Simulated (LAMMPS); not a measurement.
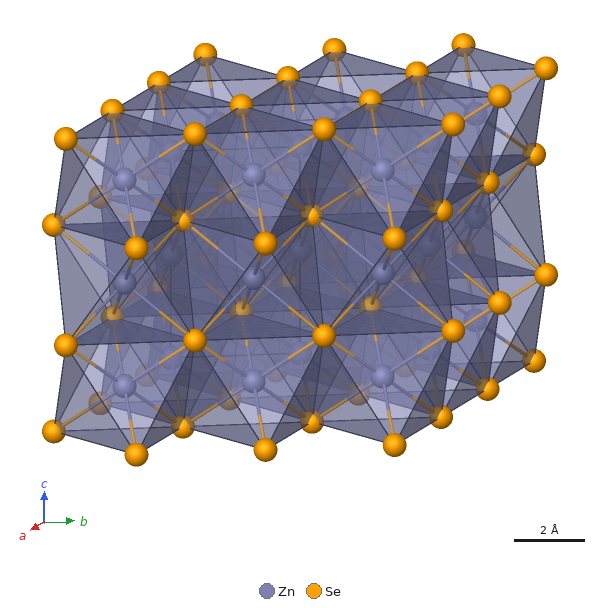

Figure 1. The input geometry (polyhedral view of the cell of the calculation, repeated 2 × 2 × 1, seen slightly off an axis; polyhedra are completed across the faces of the cell).

**Geometry relaxation of ZnSe (part 1 of 2)**

ZnSe (P6₃/mmc, 4 atoms in the cell), computed with classical potential CdTeZnSeHgS0.sw (style sw) (LAMMPS 22 Jul 2025 update 4).

The structure was built on a prototype by a generator. The geometry comes from this level: r2SCAN.

## Log
```
using 1 OpenMP thread(s) per MPI task
Reading data file ...
  triclinic box = (0 0 0) to (3.7796698 3.27329 6.1318974) with tilt (-1.8898349 0 0)
WARNING: Triclinic box skew is large. LAMMPS will run inefficiently. (src/src/domain.cpp:221)
  1 by 1 by 1 MPI processor grid
  reading atoms ...
  4 atoms
  read_data CPU = 0.000 seconds
Neighbor list info ...
  max neighbors/atom: 2000, page size: 100000
  master list distance cutoff = 6.3087989
  ghost atom cutoff = 6.3087989
  binsize = 3.1543995, bins = 2 2 2
  1 neighbor lists, perpetual/occasional/extra = 1 0 0
  (1) pair sw, perpetual
      attributes: full, newton on
      pair build: full/bin/atomonly
      stencil: full/bin/3d
      bin: standard
Setting up cg style minimization ...
  Unit style    : metal
  Current step  : 0
WARNING: Energy due to 6 extra global DOFs will be included in minimizer energies
 (src/src/min.cpp:222)
Per MPI rank memory allocation (min/avg/max) = 4.083 | 4.083 | 4.083 Mbytes
   Step         PotEng         Press           Pxx            Pyy            Pzz            Pyz            Pxz            Pxy           Volume          Fmax
         0  -8.49713866 278207.10600521 251589.57059339 251589.56655521 331442.18086702 -0.00254026 -0.00063336 0.00477959 75.86356080 0.00000021
        10  -8.76844550 170032.34318393 153624.11577905 153729.57891110 202743.33486165 -0.00177763 -0.00046254 -3815.07543628 77.79069708 0.04273947
        20  -8.92394800 85343.51486884 76556.26146700 76855.27970858 102619.00343093 -0.00117111 -0.00032125 -5707.18433111 79.74660224 0.08134810
        30  -8.98748278 21364.89326350 17861.30271844 18205.49540679 28027.88166525 -0.00070958 -0.00020584 -5851.38001747 81.68390348 0.10525946
        40  -8.99529301 -108.60988055 -729.08527483 -770.91036055 1174.16599375 -0.00033501 -0.00005782 -428.81020140 82.40331306 0.00272843
        50  -8.99544947 -140.12142046 -136.97961678 -130.26298020 -153.12166439 0.00010461 -0.00000336 -49.51044442 82.38091360 0.00088824
        60  -8.99545144 -9.84423088 -16.18626155 -2.96802587 -10.37840522 -0.00009736 0.00000587 -8.00964226 82.37574616 0.00016744
        70  -8.99545144 0.26969095 0.70890384 -0.18485178 0.28502080 0.00001473 -0.00000121 0.49854276 82.37534465 0.00001018
        80  -8.99545144 0.66494870 0.17026232 1.12215735 0.70242643 0.00003463 -0.00000540 0.35879218 82.37532897 0.00001056
        90  -9.01265987 -536.98027587 -9571.10656621 6231.98251647 1728.18322213 1.65441878 9.64933547 27646.47424840 82.26773229 0.68695605
       100  -9.03487504 -386.01033330 -5317.65430102 3517.43304967 642.19025145 1.89575784 7.47104013 19566.95400027 82.22116586 0.53476482
       110  -9.05284698 -74.31298179 -1707.06006298 2051.44095603 -567.31983843 2.12758754 5.02616985 11071.10579704 82.19233681 0.37199930
       120  -9.07374343 -122.13973372 628.51879906 987.82356309 -1982.76156332 2.31137934 1.46108849 814.63487832 82.17503685 0.30928152
       130  -9.11835883 1415.89914538 2003.90341237 1661.06030699 582.73371676 1.45427512 -0.72167177 -1662.55287640 81.89012885 0.30110501
       140  -9.14774736 109.37804036 800.03582543 526.25273939 -998.15444374 0.86024457 -0.61114381 -1510.67968967 81.75464679 0.24782004
       150  -9.16823648 1400.75733299 1905.81887934 1689.68536833 606.76775131 0.60872543 -0.46537982 -1232.39023088 81.58081663 0.17765663
       160  -9.17987463 -3.00849633 459.51398936 333.82415969 -802.36363805 0.45181024 -0.34626427 -943.96073132 81.57302278 0.10052102
       170  -9.18488934 333.23746349 492.48081966 451.59072461 55.64084621 0.30333279 -0.22110271 -513.98039180 81.56679157 0.03775425
       180  -9.18621642 158.83106247 73.45706149 289.59863456 113.43749136 0.14811986 -0.09294168 -401.14169881 81.59979953 0.03074910
       190  -9.18810362 -3036.64019632 -2880.52577173 -2391.58739446 -3837.80742278 0.01537978 -0.00204943 -686.05329967 81.72976205 0.04260623
       200  -9.19029881 -2490.98049230 -2139.51880784 -2180.55725394 -3152.86541513 0.00647670 -0.00100822 -505.64317632 81.71581357 0.05848770
       210  -9.19378769 1883.21386137 1759.16382574 1513.23185623 2377.24590212 0.00272903 -0.00022133 16.42075905 81.57164902 0.08000539
       220  -9.20024082 1189.03671673 1054.74116285 1001.03909609 1511.32989126 0.00087645 -0.00000474 -136.96695323 81.60943650 0.09202964
       230  -9.20689914 -3115.34975615 -2432.29428742 -3151.08361755 -3762.67136348 0.00032926 0.00015356 -545.41460339 81.78113291 0.09059647
       240  -9.21379332 4382.16444626 3679.00818670 4094.75747494 5372.72767712 0.00028248 0.00011381 471.68185458 81.54630242 0.09848051
       250  -9.21880339 -1840.45406761 -1119.05558226 -2369.79167119 -2032.51494939 0.00004680 0.00033355 -163.94855705 81.82260325 0.08535705
       260  -9.22318071 -1343.01700669 -771.25046241 -1805.77072016 -1452.02983751 -0.00013243 0.00056323 -299.69297689 81.88163673 0.08104788
       270  -9.22972184 1704.39701532 1649.61454813 1411.14566010 2052.43083773 -0.00066122 0.00143330 93.15436849 81.94900737 0.09341094
       280  -9.23883489 -2689.31058583 -1248.48177088 -3590.37313240 -3229.07685422 -0.00268324 0.00511031 -1639.61575778 82.44677596 0.11462078
       290  -9.25211478 -299.47176360 1315.01499464 -1497.83388710 -715.59639832 -0.00652488 0.01260991 -1926.55129386 82.80869246 0.17851327
       300  -9.27014325 582.66125213 2792.54926903 -1059.34447442 14.77896178 -0.01034984 0.02023618 -2708.31043122 83.30698989 0.25258320
       310  -9.29474197 829.22592237 3175.69810085 -947.72882874 259.70849499 -0.01003156 0.01829508 -3003.28535626 83.84603423 0.31740743
       320  -9.32818891 650.22741339 2342.38836718 -818.55472812 426.84860111 -0.00503338 0.00645181 -2311.16711506 84.36956387 0.34778989
       330  -9.37745221 545.73447818 1459.92666559 -677.60749429 854.88426325 -0.00406548 0.00057792 -1570.42968093 84.96165507 0.34560141
       340  -9.43633506 -984.50985743 -229.34344932 -2387.77740443 -336.40871855 -0.00210895 -0.00466839 -1897.70017155 85.71119828 0.33480141
       350  -9.47896084 -966.72315890 -389.88791356 -2224.94139517 -285.34016797 0.00218687 -0.00774828 -1844.31525396 86.20143001 0.32841318
       360  -9.51988069 -1539.05846795 -787.81671894 -2799.13578061 -1030.22290430 0.00648390 -0.00972349 -2002.68811943 86.68429147 0.31352895
       370  -9.55837003 -1721.71404990 -799.54198355 -2872.05032876 -1493.54983740 0.00832005 -0.01006840 -1995.35806404 87.10907475 0.28982555
       380  -9.59325529 -2553.25415615 -1322.19791462 -3765.01964166 -2572.54491218 0.00753141 -0.00862903 -2170.65464586 87.52637070 0.25281969
       390  -9.62461401 -2633.69934274 -1406.72374377 -3719.97269103 -2774.40159341 0.00528408 -0.00594293 -1984.84456972 87.90354426 0.20651262
       400  -9.64884138 -2532.86575193 -1456.12623366 -3467.55400389 -2674.91701822 0.00298045 -0.00328833 -1653.09716099 88.24664921 0.15427699
Loop time of 0.0103854 on 1 procs for 400 steps with 4 atoms

98.7% CPU use with 1 MPI tasks x 1 OpenMP threads

Minimization stats:
  Stopping criterion = max iterations
  Energy initial, next-to-last, final =
     -8.49713866286305  -9.64584696429758  -9.64884137928445
  Force two-norm initial, final = 23.024552 0.4469057
  Force max component initial, final = 15.693891 0.18969483
  Final line search alpha, max atom move = 0.015188382 0.0028811574
  Iterations, force evaluations = 400 479

MPI task timing breakdown:
Section |  min time  |  avg time  |  max time  |%varavg| %total
---------------------------------------------------------------
Pair    | 0.0076484  | 0.0076484  | 0.0076484  |   0.0 | 73.65
Neigh   | 1.3176e-05 | 1.3176e-05 | 1.3176e-05 |   0.0 |  0.13
Comm    | 0.00042146 | 0.00042146 | 0.00042146 |   0.0 |  4.06
Output  | 0.00058478 | 0.00058478 | 0.00058478 |   0.0 |  5.63
Modify  | 0          | 0          | 0          |   0.0 |  0.00
Other   |            | 0.001718   |            |       | 16.54

Nlocal:              4 ave           4 max           4 min
Histogram: 1 0 0 0 0 0 0 0 0 0
Nghost:            242 ave         242 max         242 min
Histogram: 1 0 0 0 0 0 0 0 0 0
Neighs:              0 ave           0 max           0 min
Histogram: 1 0 0 0 0 0 0 0 0 0
FullNghs:          200 ave         200 max         200 min
Histogram: 1 0 0 0 0 0 0 0 0 0

Total # of neighbors = 200
Ave neighs/atom = 50
Neighbor list builds = 1
Dangerous builds = 0
Setting up cg style minimization ...
  Unit style    : metal
  Current step  : 400
WARNING: Energy due to 6 extra global DOFs will be included in minimizer energies
 (src/src/min.cpp:222)
Per MPI rank memory allocation (min/avg/max) = 5.452 | 5.452 | 5.452 Mbytes
   Step         PotEng         Press           Pxx            Pyy            Pzz            Pyz            Pxz            Pxy           Volume          Fmax
       400  -9.64884136 -2532.86247590 -1456.12405617 -3467.55259654 -2674.91077500 0.00372265 -0.00343080 -1653.09702321 88.24664921 0.15427701
       410  -9.66752985 -4528.29519260 -3113.13224419 -5758.45946490 -4713.29386870 0.00108759 -0.00078841 -1896.68927281 88.71267691 0.09379006
       420  -9.67648757 -406.84021012 120.16591620 -1489.96461948 149.27807290 0.00005561 -0.00001757 -791.72166970 88.87784512 0.03074623
       430  -9.67737253 327.30813942 -193.41396238 718.99620051 456.34218015 -0.00001567 0.00003617 462.42791310 89.02392134 0.01111412
       440  -9.67739154 -13.68688262 3.60941836 -54.45341014 9.78334391 0.00000003 0.00000103 -35.95392515 89.02621606 0.00067063
       450  -9.67739175 1.94752460 -4.80327522 9.79660945 0.84923959 0.00000008 0.00000005 3.76679220 89.02771390 0.00025466
       460  -9.67739177 -0.89092282 -0.60014264 -0.97182647 -1.10079936 0.00000000 0.00000004 -0.22999996 89.02825628 0.00001023
       470  -9.67739177 -0.09698103 -0.12612628 -0.05972379 -0.10509303 0.00000000 -0.00000001 -0.03614408 89.02824659 0.00000206
       480  -9.67739177 0.03412030 0.00917432 0.05108921 0.04209738 0.00000000 0.00000000 0.01797574 89.02824900 0.00000018
       485  -9.67739177 -0.00311227 -0.00956770 0.00327283 -0.00304195 0.00000000 0.00000000 0.00285416 89.02825023 0.00000017
Loop time of 0.00294857 on 1 procs for 85 steps with 4 atoms

67.5% CPU use with 1 MPI tasks x 1 OpenMP threads

Minimization stats:
  Stopping criterion = force tolerance
  Energy initial, next-to-last, final =
      -9.6488413648002   -9.6773917709245  -9.67739177092451
  Force two-norm initial, final = 0.45346626 7.0423745e-07
  Force max component initial, final = 0.19099013 5.2828737e-07
  Final line search alpha, max atom move = 1 5.2828737e-07
  Iterations, force evaluations = 85 151

MPI task timing breakdown:
Section |  min time  |  avg time  |  max time  |%varavg| %total
---------------------------------------------------------------
Pair    | 0.0021554  | 0.0021554  | 0.0021554  |   0.0 | 73.10
Neigh   | 0          | 0          | 0          |   0.0 |  0.00
Comm    | 0.00013318 | 0.00013318 | 0.00013318 |   0.0 |  4.52
Output  | 0.00011949 | 0.00011949 | 0.00011949 |   0.0 |  4.05
Modify  | 0          | 0          | 0          |   0.0 |  0.00
Other   |            | 0.0005405  |            |       | 18.33

Nlocal:              4 ave           4 max           4 min
Histogram: 1 0 0 0 0 0 0 0 0 0
Nghost:            266 ave         266 max         266 min
Histogram: 1 0 0 0 0 0 0 0 0 0
Neighs:              0 ave           0 max           0 min
Histogram: 1 0 0 0 0 0 0 0 0 0
FullNghs:          168 ave         168 max         168 min
Histogram: 1 0 0 0 0 0 0 0 0 0

Total # of neighbors = 168
Ave neighs/atom = 42
Neighbor list builds = 0
Dangerous builds = 0
WARNING: No fixes with time integration, atoms won't move
Setting up Verlet run ...
  Unit style    : metal
  Current step  : 485
  Time step     : 0.001
Per MPI rank memory allocation (min/avg/max) = 3.077 | 3.077 | 3.077 Mbytes
   Step         PotEng         Press           Pxx            Pyy            Pzz            Pyz            Pxz            Pxy           Volume          Fmax
       485  -9.67739177 -0.00311227 -0.00956770 0.00327283 -0.00304195 0.00000000 0.00000000 0.00285416 89.02825023 0.00000017
Loop time of 8.27e-07 on 1 procs for 0 steps with 4 atoms

0.0% CPU use with 1 MPI tasks x 1 OpenMP threads

MPI task timing breakdown:
Section |  min time  |  avg time  |  max time  |%varavg| %total
---------------------------------------------------------------
Pair    | 0          | 0          | 0          |   0.0 |  0.00
Neigh   | 0          | 0          | 0          |   0.0 |  0.00
Comm    | 0          | 0          | 0          |   0.0 |  0.00
Output  | 0          | 0          | 0          |   0.0 |  0.00
Modify  | 0          | 0          | 0          |   0.0 |  0.00
Other   |            | 8.27e-07   |            |       |100.00

Nlocal:              4 ave           4 max           4 min
Histogram: 1 0 0 0 0 0 0 0 0 0
Nghost:            296 ave         296 max         296 min
Histogram: 1 0 0 0 0 0 0 0 0 0
Neighs:              0 ave           0 max           0 min
Histogram: 1 0 0 0 0 0 0 0 0 0
FullNghs:          164 ave         164 max         164 min
Histogram: 1 0 0 0 0 0 0 0 0 0

Total # of neighbors = 164
Ave neighs/atom = 41
Neighbor list builds = 0
Dangerous builds = 0
```

## Trajectory as extended XYZ (Å, eV, eV/Å), 40 frames, from step=0 to step=390
```
4
Lattice="3.7797 0.0000 0.0000 -1.8898 3.2733 0.0000 0.0000 0.0000 6.1319" Properties=species:S:1:pos:R:3:forces:R:3 step=0 energy=-8.49714 pressure_GPa=27.82
Zn    0.0000    0.0000    6.1319    0.0000   0.0000   0.0000
Zn    0.0000    0.0000    3.0659    0.0000   0.0000   0.0000
Se    0.0000    2.1822    1.5330    0.0000   0.0000   0.0000
Se    1.8898    1.0911    4.5989    0.0000   0.0000   0.0000
4
Lattice="3.8084 0.0000 0.0000 -1.8902 3.2982 0.0000 0.0000 0.0000 6.1932" Properties=species:S:1:pos:R:3:forces:R:3 step=10 energy=-8.76845 pressure_GPa=17.00
Zn   -0.0144   -0.0124    6.1626    0.0000   0.0000   0.0000
Zn   -0.0144   -0.0124    3.0659    0.0000   0.0000   0.0000
Se   -0.0050    2.1863    1.5176    0.0427   0.0000   0.0000
Se    1.8945    1.0870    4.6143   -0.0427   0.0000   0.0000
4
Lattice="3.8370 0.0000 0.0000 -1.8916 3.3230 0.0000 0.0000 0.0000 6.2545" Properties=species:S:1:pos:R:3:forces:R:3 step=20 energy=-8.92395 pressure_GPa=8.53
Zn   -0.0287   -0.0248    6.1932    0.0000   0.0000   0.0000
Zn   -0.0287   -0.0248    3.0659    0.0000   0.0000   0.0000
Se   -0.0106    2.1905    1.5023    0.0813  -0.0003   0.0000
Se    1.8987    1.0828    4.6296   -0.0813   0.0003   0.0000
4
Lattice="3.8643 0.0000 0.0000 -1.8960 3.3468 0.0000 0.0000 0.0000 6.3159" Properties=species:S:1:pos:R:3:forces:R:3 step=30 energy=-8.98748 pressure_GPa=2.14
Zn   -0.0423   -0.0368    6.2239    0.0000   0.0000   0.0000
Zn   -0.0423   -0.0368    3.0659    0.0000   0.0000   0.0000
Se   -0.0178    2.1944    1.4870    0.1053  -0.0011   0.0000
Se    1.9015    1.0788    4.6449   -0.1053   0.0011   0.0000
4
Lattice="3.8645 0.0000 0.0000 -1.9229 3.3470 0.0000 0.0000 0.0000 6.3708" Properties=species:S:1:pos:R:3:forces:R:3 step=40 energy=-8.99529 pressure_GPa=-0.01
Zn   -0.0424   -0.0369    6.2514    0.0000   0.0000   0.0000
Zn   -0.0424   -0.0369    3.0659    0.0000   0.0000   0.0000
Se   -0.0335    2.1944    1.4732    0.0027  -0.0003   0.0000
Se    1.8903    1.0789    4.6587   -0.0027   0.0003   0.0000
4
Lattice="3.8590 0.0000 0.0000 -1.9271 3.3420 0.0000 0.0000 0.0000 6.3876" Properties=species:S:1:pos:R:3:forces:R:3 step=50 energy=-8.99545 pressure_GPa=-0.01
Zn   -0.0397   -0.0344    6.2597    0.0000   0.0000   0.0000
Zn   -0.0397   -0.0344    3.0659    0.0000   0.0000   0.0000
Se   -0.0372    2.1936    1.4691   -0.0009   0.0001   0.0000
Se    1.8898    1.0797    4.6628    0.0009  -0.0001   0.0000
4
Lattice="3.8590 0.0000 0.0000 -1.9295 3.3420 0.0000 0.0000 0.0000 6.3874" Properties=species:S:1:pos:R:3:forces:R:3 step=60 energy=-8.99545 pressure_GPa=-0.00
Zn   -0.0397   -0.0343    6.2596    0.0000   0.0000   0.0000
Zn   -0.0397   -0.0343    3.0659    0.0000   0.0000   0.0000
Se   -0.0397    2.1936    1.4691    0.0002   0.0001   0.0000
Se    1.8899    1.0797    4.6628   -0.0002  -0.0001   0.0000
4
Lattice="3.8590 0.0000 0.0000 -1.9295 3.3420 0.0000 0.0000 0.0000 6.3874" Properties=species:S:1:pos:R:3:forces:R:3 step=70 energy=-8.99545 pressure_GPa=0.00
Zn   -0.0397   -0.0343    6.2596    0.0000   0.0000   0.0000
Zn   -0.0397   -0.0343    3.0659    0.0000   0.0000   0.0000
Se   -0.0397    2.1936    1.4691    0.0000   0.0000   0.0000
Se    1.8898    1.0796    4.6628    0.0000   0.0000   0.0000
4
Lattice="3.8590 0.0000 0.0000 -1.9295 3.3420 0.0000 0.0000 0.0000 6.3874" Properties=species:S:1:pos:R:3:forces:R:3 step=80 energy=-8.99545 pressure_GPa=0.00
Zn   -0.0397   -0.0343    6.2596    0.0000   0.0000   0.0000
Zn   -0.0397   -0.0343    3.0659    0.0000   0.0000   0.0000
Se   -0.0397    2.1936    1.4691    0.0000   0.0000   0.0000
Se    1.8898    1.0796    4.6628    0.0000   0.0000   0.0000
4
Lattice="3.8677 0.0000 0.0000 -1.9252 3.3298 0.0000 0.0000 -0.0001 6.3880" Properties=species:S:1:pos:R:3:forces:R:3 step=90 energy=-9.01266 pressure_GPa=-0.05
Zn   -0.0445   -0.0280    6.1651   -0.2245   0.0465  -0.2907
Zn   -0.0435   -0.0285    2.9711    0.2246  -0.0465  -0.2909
Se    0.0331    2.1810    1.5638   -0.6870   0.1818   0.2904
Se    1.8214    1.0922    4.7577    0.6869  -0.1819   0.2912
```

Timing: the LAMMPS run behind this (4 atoms in its input) took 0.12 s (wall time) on one thread of Intel Xeon Platinum 8375C (Ice Lake). Launch command: `lmp -in in.lmp -log none -nocite`. The machine was shared, so the time is rough.
